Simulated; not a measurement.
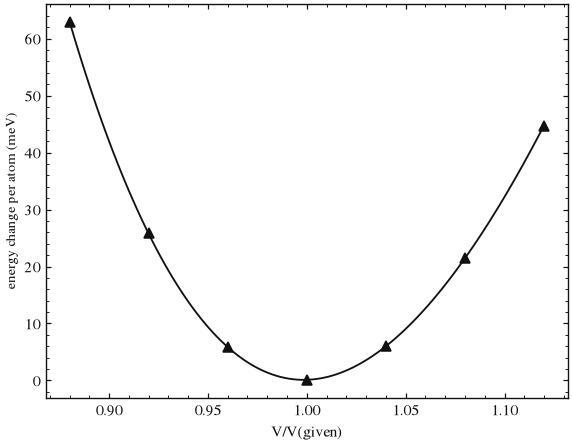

Plotted: energy change per atom against V/V(given).

How it was computed, with an electronic-structure code: plane-wave DFT, scalar-relativistic PAW made under PBE with cores redone for the functional, no dispersion; the given relaxed cell is scaled uniformly, energy at zero smearing counts from the unscaled cell, pressure at the given Fermi-Dirac smearing is positive in compression. Level: r2SCAN, no spin polarisation.

For which of these solids was it computed?
A. Au, P6/mmm (No. 191), 17.9 Å³/atom
B. C, Fm-3m (No. 225), 7.4 Å³/atom
C. Cd, Fd-3m (No. 227), 34.4 Å³/atom

Answer. B, C: energy change per atom from 0.00 meV to 62.95 meV, V0 7.409 Å³/atom, B0 157 GPa. The others give: Cd, energy change per atom from 0.00 meV to 46.72 meV, V0 34.65 Å³/atom, B0 20.6 GPa; Au, energy change per atom from 0 meV to 157 meV, V0 17.92 Å³/atom, B0 146 GPa.

Timing: 21 timed runs behind this (r2SCAN equation of state) took 2.3 to 38 s of wall time each (median 15 s), on one thread of Intel Xeon Platinum 8259CL (Skylake/Cascade Lake). The hosts were shared with other jobs. The program was a development build.
